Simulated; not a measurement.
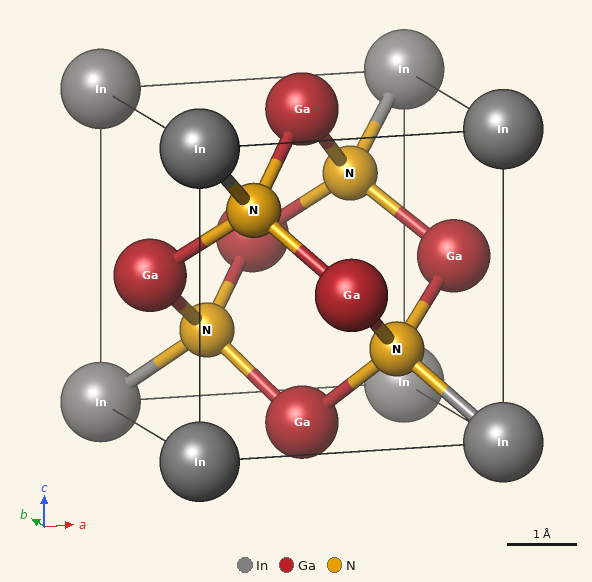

Ball-and-stick drawing of the structure, looking slightly off an axis. The wireframe shows the conventional unit cell. Cell: a = 4.67 Å, b = 4.67 Å, c = 4.67 Å, α = 90.00°, β = 90.00°, γ = 90.00°.

The cell started as a structure type filled with these elements by a generator (whether the compound takes this form wasn't checked). Earlier steps of the study, as a rule a relaxation of our own, may have changed the cell and positions, so they can lie some per cent off the listed ones. A calculation with the program used it as input.

**What can be read from this drawing?**

The material is InGa3N4. The structure has P-43m (No. 215) symmetry and a primitive cubic lattice. One cell contains 1 In, 3 Ga, 4 N, 8 atoms in all. Each In atom has four N in a tetrahedral arrangement at about 2.1 Å around it. Each Ga atom is coordinated by four N in a distorted tetrahedral arrangement at about 2.0 Å. The coordination shell of N holds three Ga and one In in a distorted tetrahedral arrangement (about 2.0 Å to Ga, 2.1 Å to In). The bonds build a three-dimensional framework.

Level of theory and settings: unnamed code, DFT LDA, scalar-relativistic, plane waves, PAW, 420 eV cutoff, Brillouin-zone sampling on a 6×6×6 mesh, Gaussian smearing of 0.02 eV, no spin polarisation.

**Is it conducting or gapped at this level?**

A semiconductor at this level, with a gap of 0.84 eV, direct.

**How charged are the atoms, by the Bader scheme?**

In +1.37 e; Ga +1.47 e; N -1.45 e.

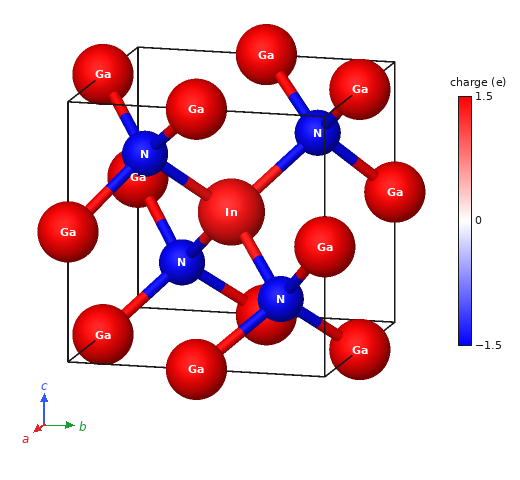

The atoms coloured by those charges. The run's cell of 8 atoms is drawn, so axes and origin can differ from the first picture.

**Does the calculation find this structure at rest?**

No. The largest force is 0.03 eV/Å. The pressure is -10.2 GPa, so the cell would contract.

The LDA single point behind this (8 atoms in its input) took 35 s on 4 threads of Arm Neoverse V1, with a peak memory of 0.61 GiB. The command was `dft run input.yaml --threads 4 --pin off --max-ram 8192MiB --backend cpu --events-out ev --progress --plain --runs-dir out`. The host was shared, so the time is rough. The program was a development build.
